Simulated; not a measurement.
Consider Ta4C3.

```xyz
7
Lattice="5.3997 0.0000 0.0000 0.0000 5.3997 0.0000 0.0000 0.0000 3.5515" Properties=species:S:1:pos:R:3 pbc="T T T"
Ta    4.0294    4.0294    1.7757
Ta    1.3703    1.3703    1.7757
Ta    4.0294    1.3703    1.7757
Ta    1.3703    4.0294    1.7757
C     2.6999    2.6999    0.0000
C     0.0000    0.0000    2.8720
C     0.0000    0.0000    0.6795
```

Space group P4/mmm; a structure generated by program, which may or may not match a known phase.

Computed with DFT PBE, scalar-relativistic, plane waves, PAW.

**What will maps of the valence pseudo-density and electron localisation function show?**

C–C (1.36 Å): ρ is about 2.3 e/Å³ halfway; the ELF peaks at about 0.95 between the atoms.
Ta–C (2.23 Å): ρ is about 0.6 e/Å³ halfway; the ELF peaks at about 0.80 in the valence shell of C, 0.7 Å from its nucleus, and is about 0.25 at the midpoint.

**Does the calculation give a band gap?**

It has no gap at the Fermi level in this calculation.

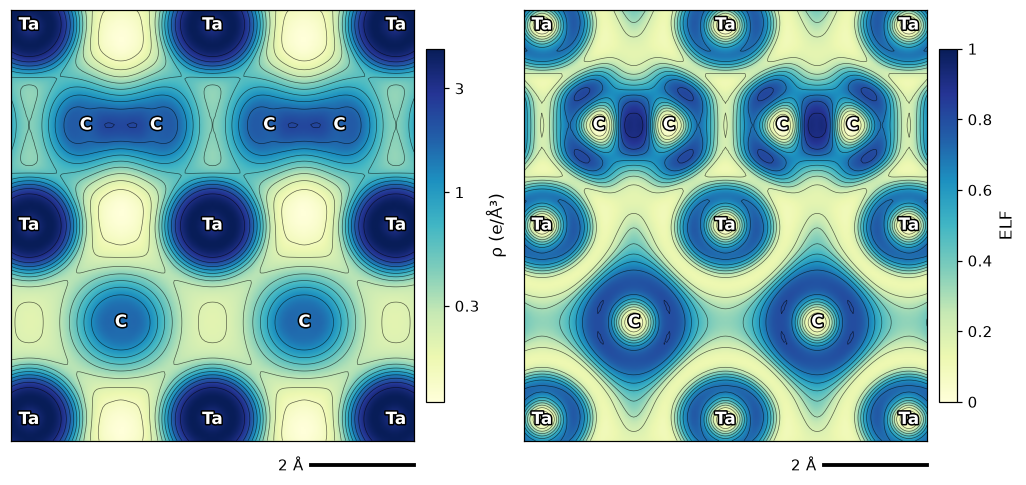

Computed valence pseudo-density and electron localisation function on the (110) plane of the conventional cell, in this order. 

Time and hardware: the PBE cell relaxation behind this (7 atoms in its input) needed 88 s (wall time) on one thread of Arm Neoverse V2, with a peak memory of 0.54 GiB. Command: `dft run input.yaml --threads 1 --pin off --max-ram 2560MiB --backend cpu --events-out ev --progress --plain --runs-dir out`. The host was shared with other jobs. The program was a development build.
